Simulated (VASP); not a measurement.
BaZrO$_{3}$ (slab)

```yaml
crystal:
  lattice:
    - [4.23495, 0.00000, 0.00000]
    - [0.00000, 4.23495, 0.00000]
    - [0.00000, 0.00000, 33.05727]
  atoms:
    - { symbol: Ba, position: [0.00000, 0.00000, 0.21607] }
    - { symbol: Ba, position: [0.00000, 0.00000, 0.34077] }
    - { symbol: Ba, position: [0.00000, 0.00000, 0.46830] }
    - { symbol: Ba, position: [0.00000, 0.00000, 0.59693] }
    - { symbol: Ba, position: [0.00000, 0.00000, 0.72793] }
    - { symbol: O, position: [0.50000, 0.50000, 0.21182] }
    - { symbol: O, position: [0.00000, 0.50000, 0.27475] }
    - { symbol: O, position: [0.50000, 0.00000, 0.27475] }
    - { symbol: O, position: [0.50000, 0.50000, 0.33976] }
    - { symbol: O, position: [0.00000, 0.50000, 0.40377] }
    - { symbol: O, position: [0.50000, 0.00000, 0.40377] }
    - { symbol: O, position: [0.50000, 0.50000, 0.46804] }
    - { symbol: O, position: [0.00000, 0.50000, 0.53217] }
    - { symbol: O, position: [0.50000, 0.00000, 0.53217] }
    - { symbol: O, position: [0.50000, 0.50000, 0.59639] }
    - { symbol: O, position: [0.00000, 0.50000, 0.66017] }
    - { symbol: O, position: [0.50000, 0.00000, 0.66017] }
    - { symbol: O, position: [0.50000, 0.50000, 0.72489] }
    - { symbol: O, position: [0.00000, 0.50000, 0.78652] }
    - { symbol: O, position: [0.50000, 0.00000, 0.78652] }
    - { symbol: Zr, position: [0.50000, 0.50000, 0.27391] }
    - { symbol: Zr, position: [0.50000, 0.50000, 0.40359] }
    - { symbol: Zr, position: [0.50000, 0.50000, 0.53205] }
    - { symbol: Zr, position: [0.50000, 0.50000, 0.65978] }
    - { symbol: Zr, position: [0.50000, 0.50000, 0.78511] }
```

Method: Kohn-Sham DFT of a periodic cell, PBE, VASP PAW PBE potentials, recommended in VASP.

What can the converged valence pseudo-density tell about the bonding?

Answer. Zr–O (1.99 Å): ρ is about 0.87 e/Å³ halfway.
Zr–O (2.05 Å): ρ is about 0.76 e/Å³ halfway.
Zr–O (2.10 Å): ρ at the midpoint is about 0.67 e/Å³.
Zr–O (2.15 Å): the density is about 0.57 e/Å³ at the midpoint.

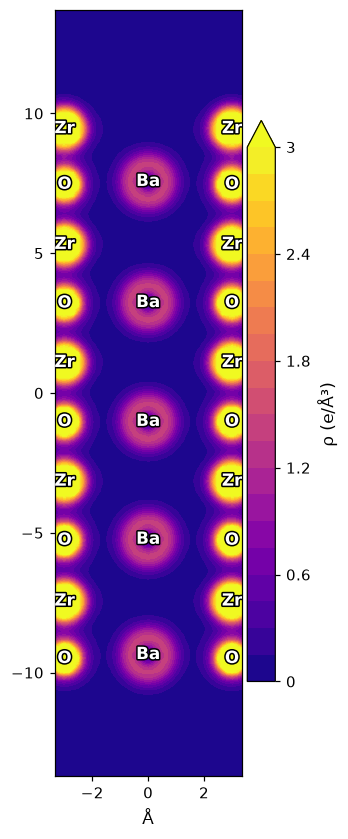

Computed valence pseudo-density on the (110) plane of the calculation cell, a cut from vacuum to vacuum. 

Core electrons are frozen (PAW), and the valence fields are smoothed inside the atomic spheres.

Timing: the VASP run behind this took 4.7 min of wall time on 8 MPI ranks of AMD EPYC 9R45 (Zen 5). The command was `mpirun -np 8 vasp_std > vasp.out`. The host was shared, so the time is rough.
